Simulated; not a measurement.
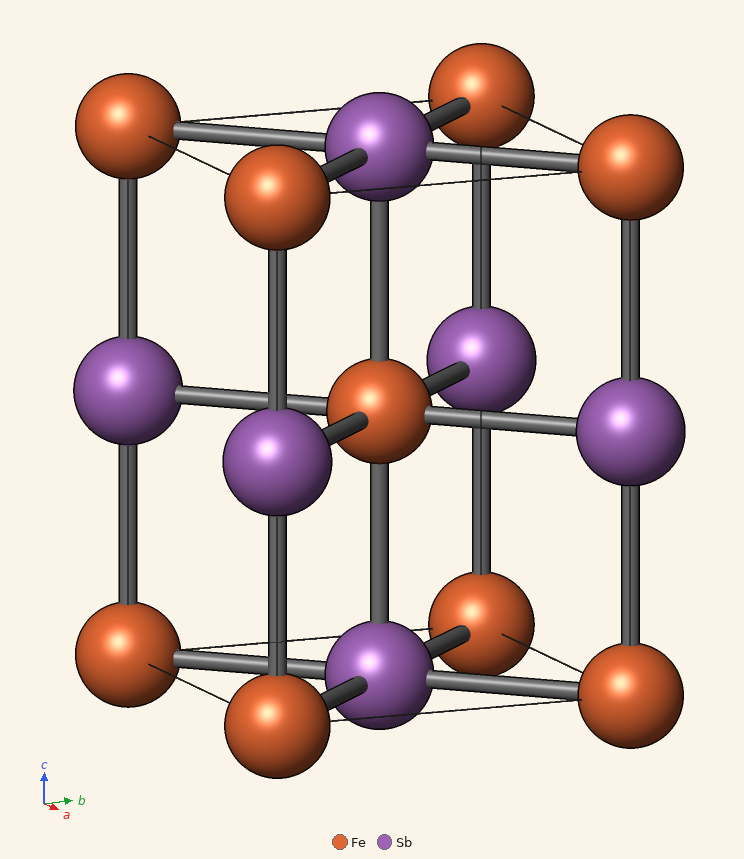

The figure gives a ball-and-stick picture of the atoms, viewed slightly off an axis. The simulation cell is outlined; an atom on or near a face, edge or corner is repeated at each equivalent position.

Theory: DFT, PAW plane waves, PBE+U. Numerical settings: a cutoff energy of 420 eV, a 6×6×4 k-point mesh, Fermi-Dirac smearing of 0.06 eV, U_eff = 6.71 eV on Fe d, collinear spins. The state is ferromagnetic.

State the Bader charges by element.

Fe +0.27 e; Sb -0.27 e. Little charge moves, as in a metallic or covalent solid.

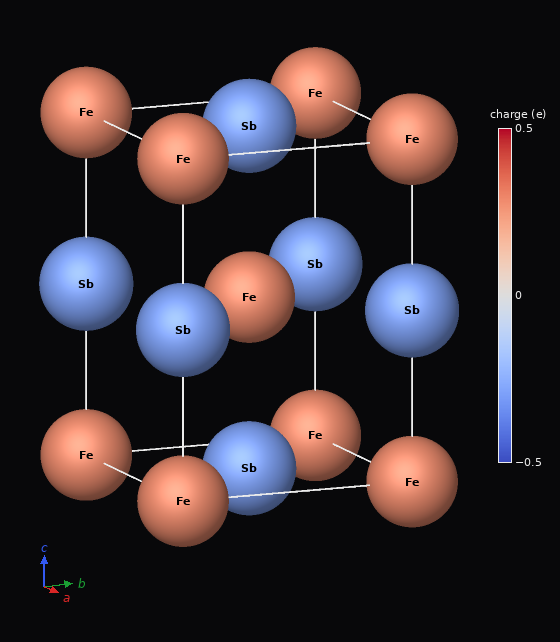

The atoms coloured by those charges.

Its origin is a generated cell, made by putting these elements into a known structure type (the compound may or may not exist in this form). It is drawn as it came out of a relaxation with DFT, PAW plane waves, PBE+U.

Cost: a run of the calculation behind this (4 atoms in its input) needed 80 s of wall time on 2 threads of Arm Neoverse V1, with a peak memory of 0.59 GiB. The host was shared with other jobs. The program was a development build.
